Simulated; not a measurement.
Cd (Fm-3m, No. 225): the end point of a relaxation with DFT, LDA (PW92), plane waves (420 eV) with PAW, scalar-relativistic; the starting structure was generated, so it need not be a known form of this composition.

```cif
data_structure
_symmetry_space_group_name_H-M 'P 1'
_symmetry_Int_Tables_number 1
_cell_length_a 4.3058
_cell_length_b 4.3058
_cell_length_c 4.3058
_cell_angle_alpha 90.000
_cell_angle_beta 90.000
_cell_angle_gamma 90.000
_cell_volume 79.83
loop_
_atom_site_label
_atom_site_type_symbol
_atom_site_fract_x
_atom_site_fract_y
_atom_site_fract_z
_atom_site_occupancy
Cd1 Cd 0.00000 0.00000 0.00000 1
Cd2 Cd 0.00000 0.50000 0.50000 1
Cd3 Cd 0.50000 0.00000 0.50000 1
Cd4 Cd 0.50000 0.50000 0.00000 1
```

What will an iDPC-like image along [110] show? Simulated as the projected potential of neutral atoms (B = 0.5 Å²) blurred by a 1.09 Å probe, the thin-sample limit of integrated differential phase contrast. Shot noise and the speckle of an amorphous layer were added.

Answer. The columns repeat on a centred rectangular net of 3.04 × 4.31 Å (plane group c2mm). All columns are alike (Cd). The shortest distance between visible columns is 2.64 Å in projection. Along the beam the structure repeats every 3.04 Å (by the cell; the image doesn't show it).

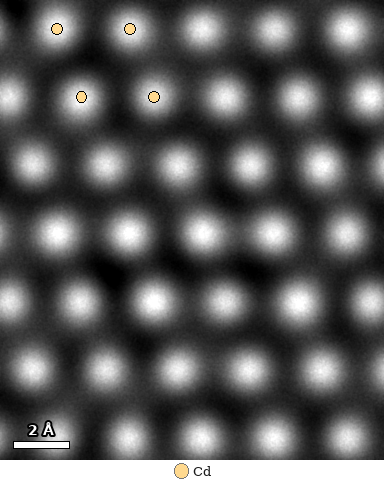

The simulated image, with the columns of the model marked in one corner.

The run behind this took 2.8 s of wall time on 2 threads (processor not recorded). The program was a development build.
